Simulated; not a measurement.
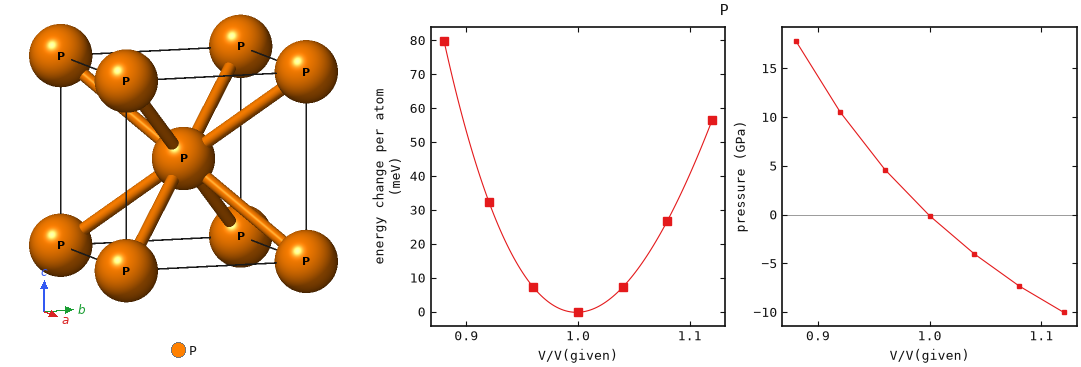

The picture above shows the energy change per atom and pressure against V/V(given) for P, space group Im-3m (No. 229). The conventional cell is drawn beside the plot.

Cell as given: a = 2.610 Å, b = 2.610 Å, c = 2.610 Å, α = 109.47°, β = 109.47°, γ = 109.47°; 1 atom.

Method: plane-wave DFT, scalar-relativistic PAW made under PBE with cores redone for the functional, no dispersion; the given relaxed cell is scaled uniformly, energy at zero smearing counts from the unscaled cell, pressure at the given Fermi-Dirac smearing is positive in compression. Level: PBEsol, no spin polarisation.

wave cutoff 420 eV; smearing width 0.1 eV; k mesh 16×16×16.

V(given) is 13.69 Å³/atom.

Question: Give the fitted equation-of-state parameters.

Answer: A third-order Birch–Murnaghan fit gives V0 = 13.67 Å³/atom, B0 = 108 GPa and B′ = 3.9.

Question: What does the pressure do across the range?

Answer: It falls from 17.85 GPa at V/V(given) 0.88 to −10.02 GPa at 1.12, and changes sign near 1.00.

The computed values:

```tsv
V/V(given)	energy change per atom (meV)	pressure (GPa)
0.88	79.93	17.85
0.92	32.34	10.50
0.96	7.32	4.61
1.00	0.00	-0.12
1.04	7.16	-4.03
1.08	26.64	-7.31
1.12	56.51	-10.02
```

Cost: 7 timed runs behind this (PBEsol equation of state) needed 0.54 to 1.1 s of wall time each (median 0.7 s), on 2 threads (processor not recorded). The program was a development build.
